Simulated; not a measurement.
## Geometry relaxation of ZnSe (part 1 of 2)

The run: geometry relaxation of ZnSe (P6₃/mmc, 4 atoms in the cell). Method and program: DFT, PBE, PAW with the program's default frozen-core files, scalar-relativistic, no spin polarisation.

Its volume is 0.72 times that of the source entry. It belongs to a series of runs on one base structure; here: shape and atoms relaxed at 0.72 of the volume.

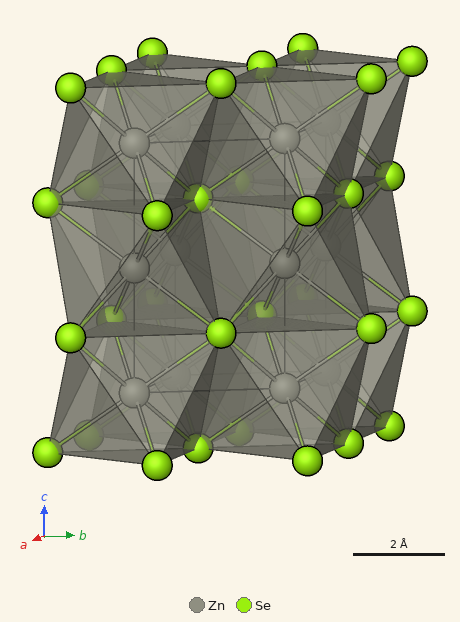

Figure 1. The structure as given in the input (polyhedral view of the cell of the calculation, seen slightly off an axis; polyhedra are completed across the faces of the cell).

## Input file
```yaml
crystal:
  lattice:
    - [3.4234996212, 0.0, 0.0]
    - [-1.7117498106, 2.9648376418, 0.0]
    - [0.0, 0.0, 5.5390287192]
  atoms:
    - { symbol: Zn, position: [0.0, 0.0, 0.0] }
    - { symbol: Zn, position: [0.0, 0.0, 0.5] }
    - { symbol: Se, position: [0.3333333333, 0.6666666667, 0.25] }
    - { symbol: Se, position: [0.6666666667, 0.3333333333, 0.75] }
kpoints:
  mp_grid: { grid: [10, 10, 6] }
scf:
  occupations: { method: fermi_dirac, width: 0.08 }
hamiltonian:
  xc: pbe
  pseudopotentials: { kind: paw }
output:
  forces: true
  stress: true
  write_density: true
  write_potential: true
  elf: true
  volumetric_format: npy
relax:
  f_tol: 0.005
  max_steps: 30
  cell: { stress_tol: 0.19, fix: [volume] }
```

Machine: 1 thread of Arm Neoverse V1, 24 GiB of memory available, shared host.

Command:
```bash
dft run input.yaml --threads 1 --pin off --max-ram 3072MiB --backend cpu --events-out ev --progress --plain --runs-dir out
```

## Output
```
Engine: dft, aarch64-unknown-linux-gnu
Pseudopotentials: kind: paw
Pseudopotential: Zn, paw, valence charge 12, recommended cutoff 420 eV (normal), Zn.paw
Pseudopotential: Se, paw, valence charge 16, recommended cutoff 420 eV (normal), Se.paw
Functional definition: PBE
  parameter kappa = 0.804
  parameter beta = 0.06672455060314922
  exchange = pbe_x(kappa = kappa, mu = beta*pi^2/3)
  correlation = pbe_c(beta = beta)
Crystal: 4 atoms, lattice volume = 56.222 Å³
Basis set: ecut = 420 eV, 1099 PW (Γ), exchange–correlation on 48×48×80 points (8 copies of the dense FFT grid, shifted against one another)
Bands: 34, of which v1, the nominal top of the filled ones, is band 28 counted from 1 (27 counted from 0)
Symmetry: 24 space group operations
Space group: P63/mmc (ITA 194), of the structure as read, at distance tolerance 3.8e-5 Å
k-points: 56 of 600
Non-local potential: Zn, projectors of the file, l = 0: 2, l = 1: 2, l = 2: 3, l = 3: 1
Non-local potential: Se, projectors of the file, l = 0: 2, l = 1: 2, l = 2: 3, l = 3: 1
PAW form: soft (Blöchl's): semilocal exchange-correlation on the pseudo side does not see the compensation charge
PAW one-centre angular grid: Zn, 590 points (default); XC on 64 Gauss nodes
PAW one-centre angular grid: Se, 590 points (default); XC on 64 Gauss nodes
Initial density: superposition of atomic densities (neutral atoms: chi_scale 0, normalization atom), corrected by the library's trained network
Initial wavefunctions: pseudopotential atomic-orbital guess
Functional: x = pbe(κ = 0.804, μ = 0.2195149727645171), c = pbe(β = 0.06672455060314922)
SCF iter   1: F=—  HF=-17575.318294 eV  |F-HF|=—  |Δ(HF+E_count)|=         —  Δρ=2.33e-3  dr2=2.81e-3  ethr=1.77e-3  ⟨swp⟩=5.8  Hψ=8066  notcnv=0  defer=3
preconditioner: auto → Kerker (q_TF=auto, 2.726 Å⁻¹)  [metal: Δε(μ)=0.086 eV  Ē_g=12.715 eV  σ=0.080 eV  W_gap=0.25  n_scr=22 (ndim 8)  ℏωp=29.7 eV  f_vac=0.000  D(μ)=0.44/eV (n_scr^D=2)]
SCF iter   2: F=—  HF=-17575.317889 eV  |F-HF|=—  |Δ(HF+E_count)|=   4.05e-4  Δρ=1.11e-3  dr2=6.20e-4  ethr=5.02e-6  ⟨swp⟩=2.0  Hψ=3602  notcnv=0  defer=5
SCF iter   3: F=—  HF=-17575.317817 eV  |F-HF|=—  |Δ(HF+E_count)|=   7.20e-5  Δρ=7.85e-4  dr2=3.78e-4  ethr=1.11e-6  ⟨swp⟩=2.7  Hψ=3672  notcnv=0  defer=5
SCF iter   4: F=—  HF=-17575.317759 eV  |F-HF|=—  |Δ(HF+E_count)|=   5.75e-5  Δρ=2.11e-4  dr2=1.95e-5  ethr=6.76e-7  ⟨swp⟩=2.1  Hψ=2836  notcnv=0  defer=5
SCF iter   5: F=—  HF=-17575.317747 eV  |F-HF|=—  |Δ(HF+E_count)|=   1.21e-5  Δρ=8.83e-5  dr2=5.53e-6  ethr=3.49e-8  ⟨swp⟩=2.0  Hψ=3400  notcnv=0  defer=5
SCF iter   6: F=—  HF=-17575.317746 eV  |F-HF|=—  |Δ(HF+E_count)|=   7.44e-7  Δρ=3.69e-5  dr2=1.13e-6  ethr=9.87e-9  ⟨swp⟩=2.2  Hψ=2773  notcnv=0  defer=5
SCF iter   7: F=-17575.317746 eV  HF=-17575.317746 eV  |F-HF|=7.16e-8  |Δ(HF+E_count)|=   3.93e-7  Δρ=1.34e-5  dr2=9.66e-8  ethr=1.79e-10  ⟨swp⟩=8.1  Hψ=14480  notcnv=0
SCF 1 converged in 7 iterations: F = -17575.317746 eV  dr2 = 9.66e-8
  greatest PAW one-centre occupation: 1.000 electrons in one spin orbital (limit 2), on the Se atom at site 3 (counted from 0), in its partial waves of l = 2
relax step   1: F+E_penalty+E_count = -17575.31774568 eV  Δ(F+E_penalty+E_count) = +0.000e0 eV  max|allowed force component| = 7.401e-17 eV/Å  Δτ_max = 0.0000 Å  P = +49.256 GPa  Ω = 56.222 Å³  fix = [volume]  reactions: volume +49.256 GPa  (7 SCF iters, dr2 threshold 1.00e-7 eV, accepted)
Initial density: handed on by an earlier stage of this run
Initial wavefunctions: those handed on with the density
iter 1 solved again at ethr=1.20e-6 eV; its pass at ethr=3.10e-3 eV (dr2=6.74e-4 eV) is discarded
SCF iter   1: F=—  HF=-17575.331731 eV  |F-HF|=—  |Δ(HF+E_count)|=         —  Δρ=1.22e-3  dr2=6.18e-4  ethr=1.20e-6  ⟨swp⟩=2.2  Hψ=10288  notcnv=0
preconditioner: auto → Kerker (q_TF=auto, 2.726 Å⁻¹)  [metal: Δε(μ)=0.058 eV  Ē_g=12.723 eV  σ=0.080 eV  W_gap=0.18  n_scr=22 (ndim 8)  ℏωp=29.7 eV  f_vac=0.000  D(μ)=0.59/eV (n_scr^D=2)]
SCF iter   2: F=—  HF=-17575.331632 eV  |F-HF|=—  |Δ(HF+E_count)|=   9.84e-5  Δρ=7.75e-4  dr2=2.85e-4  ethr=1.10e-6  ⟨swp⟩=1.0  Hψ=1904  notcnv=0
SCF iter   3: F=—  HF=-17575.331550 eV  |F-HF|=—  |Δ(HF+E_count)|=   8.28e-5  Δρ=1.60e-4  dr2=1.33e-5  ethr=5.10e-7  ⟨swp⟩=2.0  Hψ=2910  notcnv=0
SCF iter   4: F=—  HF=-17575.331547 eV  |F-HF|=—  |Δ(HF+E_count)|=   3.07e-6  Δρ=1.12e-4  dr2=5.89e-6  ethr=2.38e-8  ⟨swp⟩=2.0  Hψ=3475  notcnv=0
SCF iter   5: F=—  HF=-17575.331546 eV  |F-HF|=—  |Δ(HF+E_count)|=   1.99e-7  Δρ=4.79e-5  dr2=9.90e-7  ethr=1.05e-8  ⟨swp⟩=2.0  Hψ=2803  notcnv=0
SCF iter   6: F=-17575.331546 eV  HF=-17575.331546 eV  |F-HF|=7.65e-8  |Δ(HF+E_count)|=   2.24e-8  Δρ=1.64e-5  dr2=1.30e-7  ethr=7.14e-10  ⟨swp⟩=8.7  Hψ=15617  notcnv=0
SCF 2 converged in 6 iterations: F = -17575.331546 eV  dr2 = 1.30e-7
relax step   2: F+E_penalty+E_count = -17575.33154646 eV  Δ(F+E_penalty+E_count) = -1.380e-2 eV  max|allowed force component| = 1.480e-16 eV/Å  Δτ_max = 0.0000 Å  P = +48.909 GPa  Ω = 56.222 Å³  energy of the carried Pulay correction = -5.595e-5 eV  fix = [volume]  reactions: volume +48.909 GPa  (6 SCF iters, dr2 threshold 4.00e-7 eV, accepted)
iter 1 solved again at ethr=1.78e-7 eV; its pass at ethr=3.10e-3 eV (dr2=9.94e-5 eV) is discarded
SCF iter   1: F=—  HF=-17575.332846 eV  |F-HF|=—  |Δ(HF+E_count)|=         —  Δρ=5.10e-4  dr2=1.08e-4  ethr=1.78e-7  ⟨swp⟩=3.0  Hψ=10398  notcnv=0
preconditioner: auto → Kerker (q_TF=auto, 2.726 Å⁻¹)  [metal: Δε(μ)=0.067 eV  Ē_g=12.713 eV  σ=0.080 eV  W_gap=0.20  n_scr=22 (ndim 8)  ℏωp=29.7 eV  f_vac=0.000  D(μ)=0.59/eV (n_scr^D=2)]
SCF iter   2: F=—  HF=-17575.332805 eV  |F-HF|=—  |Δ(HF+E_count)|=   4.15e-5  Δρ=3.22e-4  dr2=5.05e-5  ethr=1.78e-7  ⟨swp⟩=1.0  Hψ=1904  notcnv=0
SCF iter   3: F=—  HF=-17575.332793 eV  |F-HF|=—  |Δ(HF+E_count)|=   1.16e-5  Δρ=5.96e-5  dr2=2.17e-6  ethr=9.02e-8  ⟨swp⟩=2.0  Hψ=2882  notcnv=0
SCF iter   4: F=—  HF=-17575.332793 eV  |F-HF|=—  |Δ(HF+E_count)|=   3.00e-7  Δρ=3.87e-5  dr2=7.70e-7  ethr=7.14e-10  ⟨swp⟩=9.4  Hψ=16520  notcnv=0
SCF iter   5: F=-17575.332793 eV  HF=-17575.332793 eV  |F-HF|=1.94e-7  |Δ(HF+E_count)|=   8.49e-8  Δρ=2.25e-5  dr2=1.47e-7  ethr=7.14e-10  ⟨swp⟩=9.3  Hψ=15558  notcnv=0
SCF 3 converged in 5 iterations: F = -17575.332793 eV  dr2 = 1.47e-7
  Residual-converged pass: ⟨swp⟩=1.0  Hψ=2130  notcnv=0  max |occ|·‖R‖ = 7.1e-9 eV (tolerance 1.0e-8 eV)  dr2=1.47e-7  dr2_onsite=1.96e-7  max |Δocc| = 3.8e-12
relax step   3: F+E_penalty+E_count = -17575.33279269 eV  Δ(F+E_penalty+E_count) = -1.246e-3 eV  max|allowed force component| = 3.007e-17 eV/Å  Δτ_max = 0.0000 Å  P = +48.762 GPa  Ω = 56.222 Å³  energy of the carried Pulay correction = -7.974e-5 eV  fix = [volume]  reactions: volume +48.762 GPa  (5 SCF iters, dr2 threshold 4.00e-7 eV, accepted)
Initial wavefunctions: pseudopotential atomic-orbital guess (no wavefunctions were taken with the density)
iter 1 solved again at ethr=5.82e-8 eV; its pass at ethr=3.10e-3 eV (dr2=3.26e-5 eV) is discarded
SCF iter   1: F=—  HF=-17575.331332 eV  |F-HF|=—  |Δ(HF+E_count)|=         —  Δρ=7.34e-4  dr2=6.61e-6  ethr=5.82e-8  ⟨swp⟩=3.6  Hψ=13578  notcnv=0
preconditioner: auto → Kerker (q_TF=auto, 2.726 Å⁻¹)  [metal: Δε(μ)=0.066 eV  Ē_g=12.713 eV  σ=0.080 eV  W_gap=0.20  n_scr=22 (ndim 8)  ℏωp=29.7 eV  f_vac=0.000  D(μ)=0.59/eV (n_scr^D=2)]
SCF iter   2: F=—  HF=-17575.332522 eV  |F-HF|=—  |Δ(HF+E_count)|=   1.19e-3  Δρ=3.73e-4  dr2=1.77e-6  ethr=1.18e-8  ⟨swp⟩=2.0  Hψ=2749  notcnv=0
SCF iter   3: F=—  HF=-17575.332932 eV  |F-HF|=—  |Δ(HF+E_count)|=   4.09e-4  Δρ=5.24e-5  dr2=2.57e-7  ethr=3.16e-9  ⟨swp⟩=2.0  Hψ=2791  notcnv=0
SCF iter   4: F=—  HF=-17575.332937 eV  |F-HF|=—  |Δ(HF+E_count)|=   5.43e-6  Δρ=4.45e-6  dr2=1.31e-8  ethr=4.58e-10  ⟨swp⟩=2.0  Hψ=2812  notcnv=0
SCF iter   5: F=—  HF=-17575.332937 eV  |F-HF|=—  |Δ(HF+E_count)|=   4.80e-9  Δρ=2.25e-6  dr2=3.85e-9  ethr=2.33e-11  ⟨swp⟩=2.6  Hψ=3485  notcnv=0
SCF iter   6: F=—  HF=-17575.332937 eV  |F-HF|=—  |Δ(HF+E_count)|=   1.52e-9  Δρ=9.48e-7  dr2=6.22e-10  ethr=6.88e-12  ⟨swp⟩=2.0  Hψ=2979  notcnv=0
SCF iter   7: F=-17575.332937 eV  HF=-17575.332937 eV  |F-HF|=3.64e-12  |Δ(HF+E_count)|=  2.15e-10  Δρ=2.41e-7  dr2=2.03e-11  ethr=1.03e-12  ⟨swp⟩=6.9  Hψ=10574  notcnv=0
SCF 4 converged in 7 iterations: F = -17575.332937 eV  dr2 = 2.03e-11
relax step   4: F+E_penalty+E_count = -17575.33293709 eV  Δ(F+E_penalty+E_count) = -1.444e-4 eV  max|allowed force component| = 2.082e-17 eV/Å  Δτ_max = 0.0000 Å  P = +48.762 GPa  Ω = 56.222 Å³  fix = [volume]  reactions: volume +48.762 GPa  stress off target by 3.23e-2 GPa on what of the cell is left free  SCF on the basis re-selected at this cell (its energy is not comparable with the rows above)  (7 SCF iters)
```

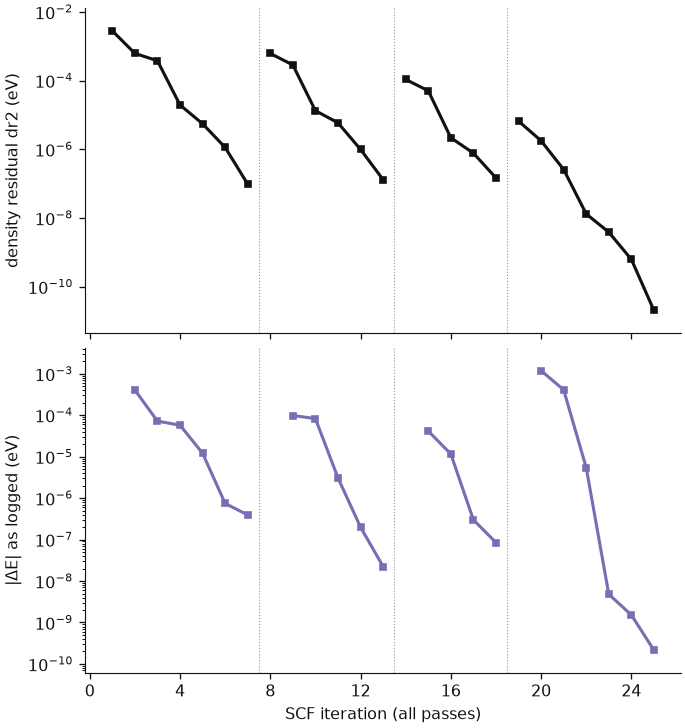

Figure 2. Convergence of the self-consistent field: density residual dr2 and size of the energy change against the SCF iteration. The dotted lines part the SCF passes of the relaxation: geometry steps, rejected trials and re-solves on a re-selected basis. The passes take 7, 6, 5 and 7 iterations.

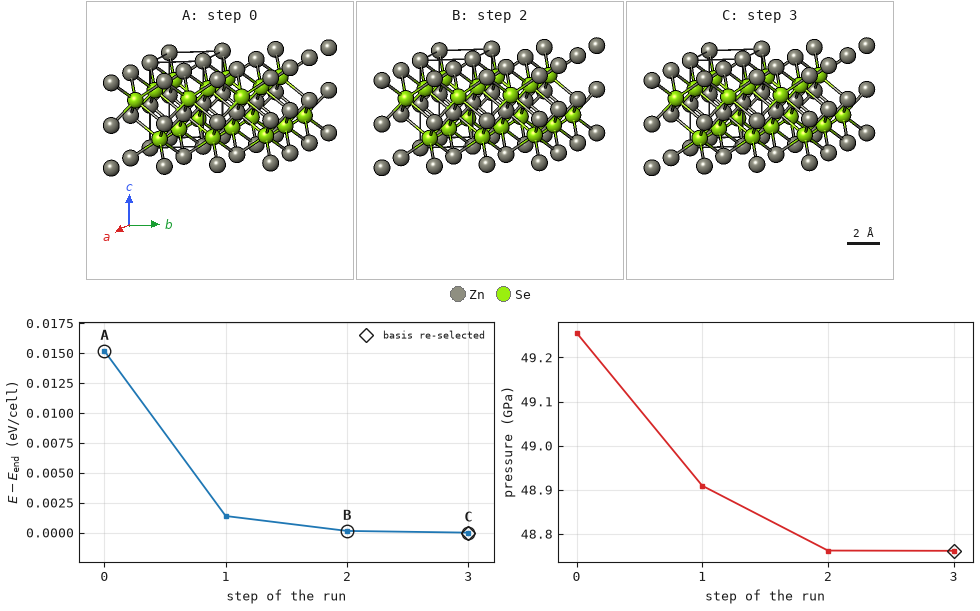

Figure 3. Frames of the relaxation (ball-and-stick view of the cell of the calculation, repeated 3 × 3 × 1, seen slightly off an axis) above the curves, on which the letters mark them (the first geometry is step 0 here and step 1 in the log).

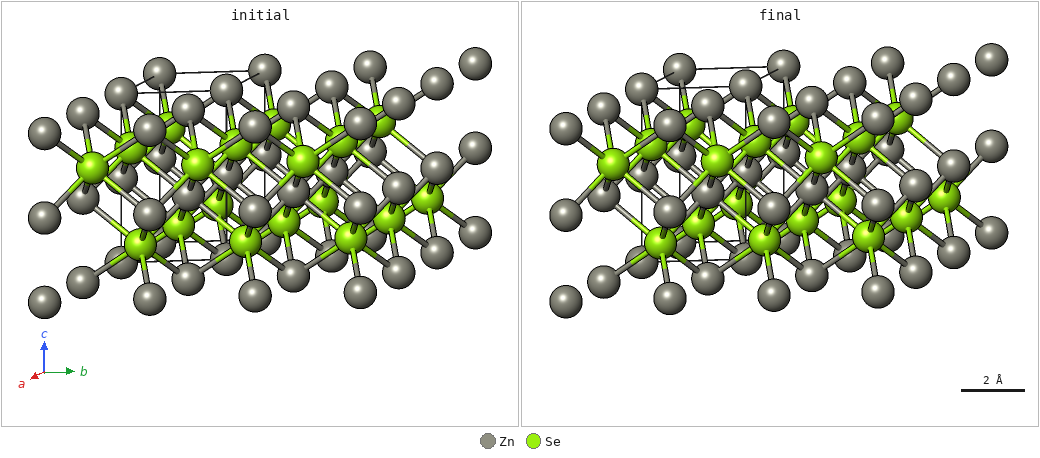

Figure 4. Before (left) and after (right) the relaxation, at one scale (ball-and-stick view of the cell of the calculation, repeated 3 × 3 × 1, seen slightly off an axis). Over 2 geometry steps the energy falls by 15.0 meV per cell of the calculation. All forces vanish by symmetry, so only the cell relaxes. The pressure goes from 49.26 to 48.76 GPa. The atoms keep their places relative to the cell (all moves are under 0.005 Å). The drawn cell changes at constant volume: a = b 3.424 → 3.383 Å (−1.2 %), c 5.539 → 5.674 Å (+2.4 %). The space group stays P6_3/mmc (No. 194). A last SCF at the same geometry on a re-selected plane-wave basis shifts the energy by −0.1 meV per cell of the calculation. (Atoms are counted from 1 in the order of the input.)

The run behind this (4 atoms in its input) took 25 s on one thread of Arm Neoverse V1. The machine was shared, and the program was a development build.
